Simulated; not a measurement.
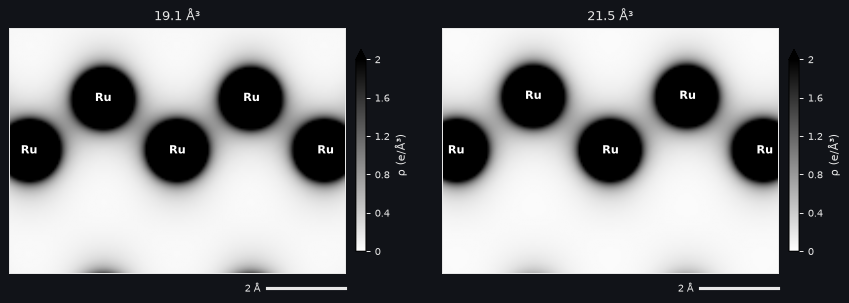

Ru. The valence charge density (pseudo) of cells scaled evenly to different volumes (given per atom above each panel), on the (11̄0) plane of each (indices in the axes of the cell below), at one length scale and on one colour scale.

Computed without spin polarisation.

All numbers below come from DFT, PBE, PAW with the program's default frozen-core files, scalar-relativistic.

Core electrons are frozen (PAW), and the valence fields are smoothed inside the atomic spheres.

The largest cell:

```xyz
2
Lattice="0.0000 2.7805 2.7805 2.7805 0.0000 2.7805 2.7805 2.7805 0.0000" Properties=species:S:1:pos:R:3 pbc="T T T"
Ru    0.0000    0.0000    0.0000
Ru    1.3902    1.3902    1.3902
```

| volume (Å³/atom) | Ru–Ru contact in the plane (Å) | ρ at its midpoint (e/Å³) | pressure (GPa) | 
| --- | --- | --- | --- |
| 19.07 | 2.314 | 0.834 | 11.6 | 
| 20.28 | 2.362 | ? | ? | 
| 21.50 | 2.408 | 0.702 | −8.3 | 

**Estimate the missing row, and compare with the calculation.**

Over the known rows ln ρ falls by 1.83 per Å of Ru–Ru distance (the line through the two), which gives 0.764 e/Å³ at 2.362 Å; the calculation gives 0.764 e/Å³. For the pressure, a straight line in volume between the neighbouring rows gives 1.7 GPa; the calculation gives 0.0, lower because pressure rises ever faster on compression.

Timing: 3 timed runs behind this (inputs of 2 atoms) took 1.9 to 17 s of wall time each, on one thread of Intel Xeon 6975P-C (Granite Rapids). Launch command: `dft run input.yaml --threads 1 --pin off --max-ram 2048MiB --backend cpu --events-out ev --progress --plain --runs-dir out`. The hosts were shared with other jobs. The program was a development build.
